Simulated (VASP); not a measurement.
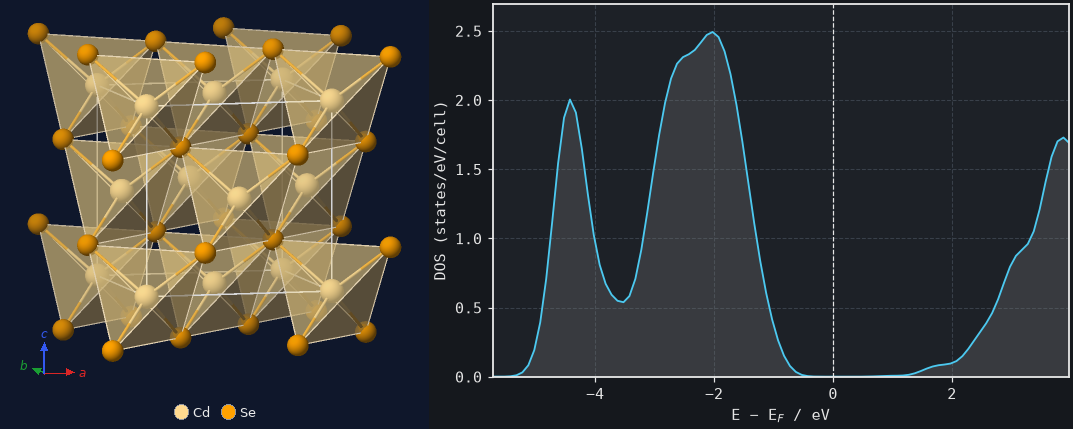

Density of states, beside the structure. Energies are counted from the Fermi level, put mid-gap where there is a gap. The DOS curve is built from the levels of the k mesh with Gaussians 0.55 eV wide, which also blur the band edges; ripples of that width can come from the mesh.

System: zincblende CdSe, space group F-43m (No. 216), 2 atoms in the primitive cell.

```cif
data_structure
_symmetry_space_group_name_H-M 'F-43m'
_symmetry_Int_Tables_number 216
_cell_length_a 6.0924
_cell_length_b 6.0924
_cell_length_c 6.0924
_cell_angle_alpha 90.000
_cell_angle_beta 90.000
_cell_angle_gamma 90.000
_cell_volume 226.14
loop_
_atom_site_label
_atom_site_type_symbol
_atom_site_symmetry_multiplicity
_atom_site_Wyckoff_symbol
_atom_site_fract_x
_atom_site_fract_y
_atom_site_fract_z
_atom_site_occupancy
Cd1 Cd 4 a 0.00000 0.00000 0.00000 1
Se1 Se 4 d 0.25000 0.25000 0.75000 1
```

Method: TB-mBJ, VASP PAW PBE potentials, release 64 (Cd, Se), no spin polarisation, no spin-orbit coupling, 8×8×8 k mesh, 520 eV cutoff (VASP 6.6.1).

Metal or insulator, going by the density of states?

Answer. There is a gap; over the k points computed it is 1.94 eV (direct to within 0.02 eV).

The PAW data sets were made with another functional. Spin-orbit coupling is left out, which matters for Se. This is a model potential built to give gaps, with no total energy. The usual form of CdSe is wurtzite, though both occur.

The TB-mBJ band structure behind this (2 atoms in its input) needed 5.1 min on one MPI rank of AMD EPYC 7571. Launch command: `mpirun -np 1 vasp_std > vasp.out`. The host was shared, so the time is rough.
